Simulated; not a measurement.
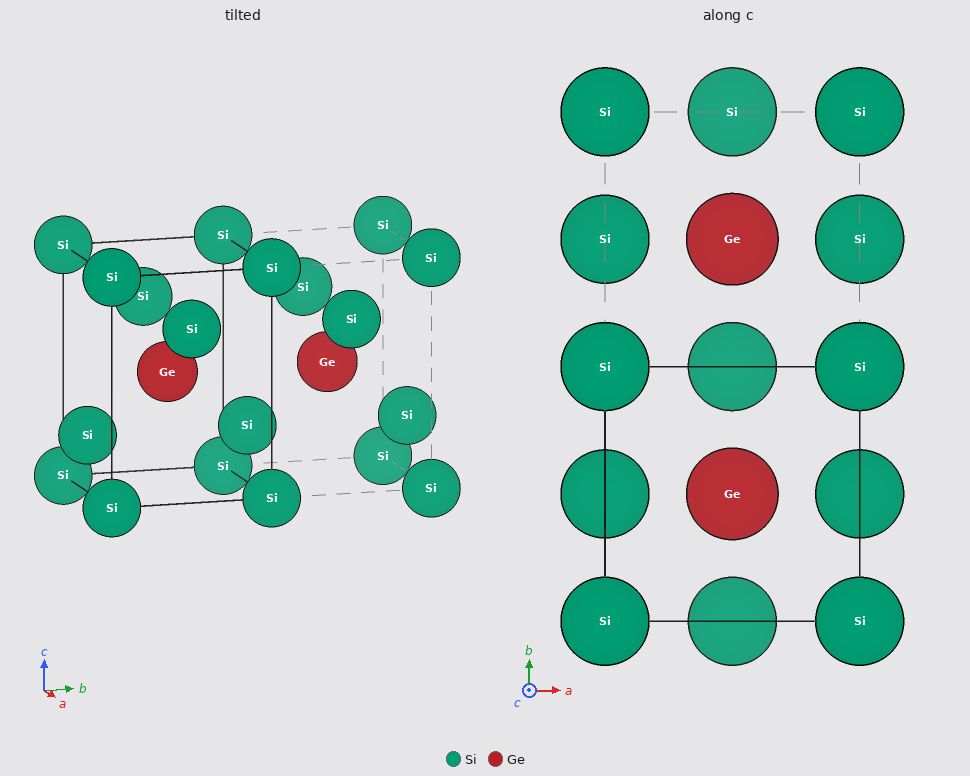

View slightly off an axis and along the c axis, drawn as a spheres-only model. The picture spans 1×2×1 cells, one conventional unit cell being drawn with solid lines.

Si3Ge, space group P-4m2 (No. 115), a = 3.89 Å, b = 3.89 Å, c = 5.48 Å, α = 90.00°, β = 90.00°, γ = 90.00°.

Run with difference of finished runs, DFT, PBE0, plane waves, PAW and these settings: an energy cutoff of 420 eV.

**What does the calculation say: metal or gapped?**

A semiconductor at this level, with a gap of 1.58 eV.

The model was built from a structure type filled with these elements by a generator (whether the compound takes this form wasn't checked). Earlier steps of the study may have refined or changed the cell and positions. The program was used for an electronic-structure calculation on it.
